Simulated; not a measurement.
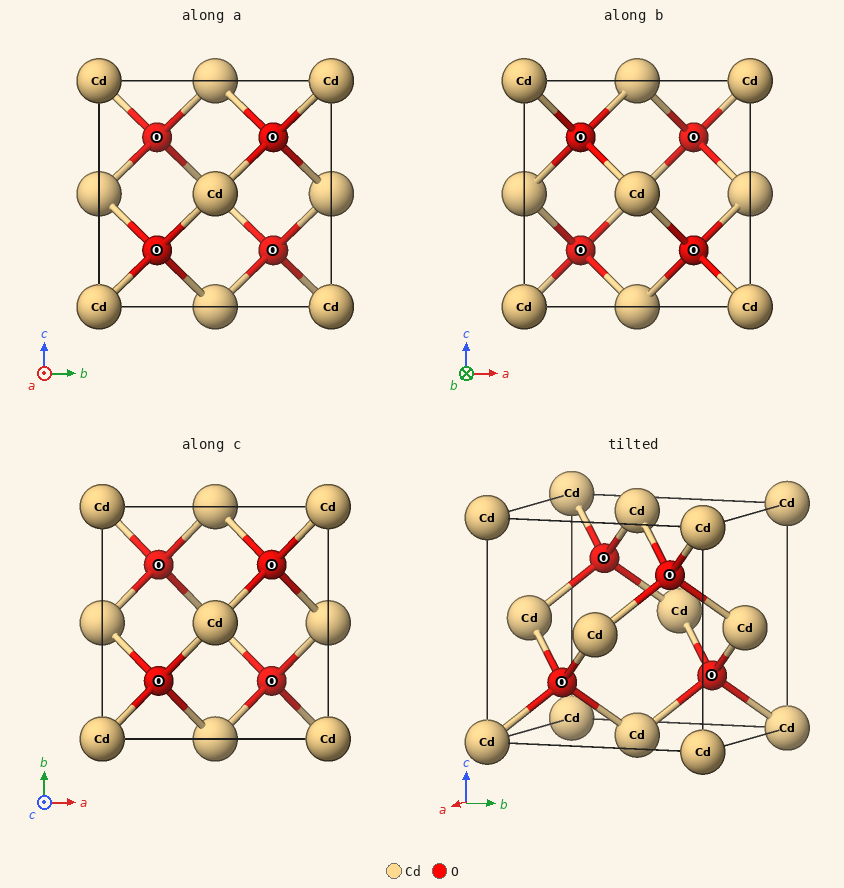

The figure gives a ball-and-stick picture of the atoms, viewed along the a axis, along the b axis, along the c axis and slightly off an axis. The box is the drawn cell (a repeat of the simulation cell); atoms on or close to its faces, edges and corners are drawn wherever they repeat.

Lattice parameters: a = 5.0207 Å, b = 5.1615 Å, c = 5.0207 Å, α = 90.000°, β = 90.000°, γ = 90.000°.

Question: Express the structure as a CIF in P1 with every atom of the cell.

Answer:
```cif
data_structure
_symmetry_space_group_name_H-M 'P 1'
_symmetry_Int_Tables_number 1
_cell_length_a 5.0207
_cell_length_b 5.1615
_cell_length_c 5.0207
_cell_angle_alpha 90.000
_cell_angle_beta 90.000
_cell_angle_gamma 90.000
_cell_volume 130.11
loop_
_atom_site_label
_atom_site_type_symbol
_atom_site_fract_x
_atom_site_fract_y
_atom_site_fract_z
_atom_site_occupancy
Cd1 Cd 0.0000 0.0000 0.0000 1
O1 O 0.7500 0.2500 0.2500 1
Cd2 Cd 0.5000 0.0000 0.5000 1
O2 O 0.2500 0.2500 0.7500 1
Cd3 Cd 0.5000 0.5000 0.0000 1
O3 O 0.2500 0.7500 0.2500 1
Cd4 Cd 0.0000 0.5000 0.5000 1
O4 O 0.7500 0.7500 0.7500 1
```

Starting structure: a structure type filled with these elements by a generator (whether the compound takes this form wasn't checked). The cell was then strained or its atoms displaced on purpose. It was run through an electronic-structure code as a DFT input.

Cost: the PBE single point behind this (2 atoms in its input) needed 1.8 s of wall time on 4 threads of AMD EPYC 7R43 (Zen 3), with a peak memory of 0.38 GiB. Command: `dft run input.yaml --threads 4 --pin off --max-ram 4608MiB --backend cpu --events-out ev --progress --plain --runs-dir out`. The host was shared, and the program was a development build.
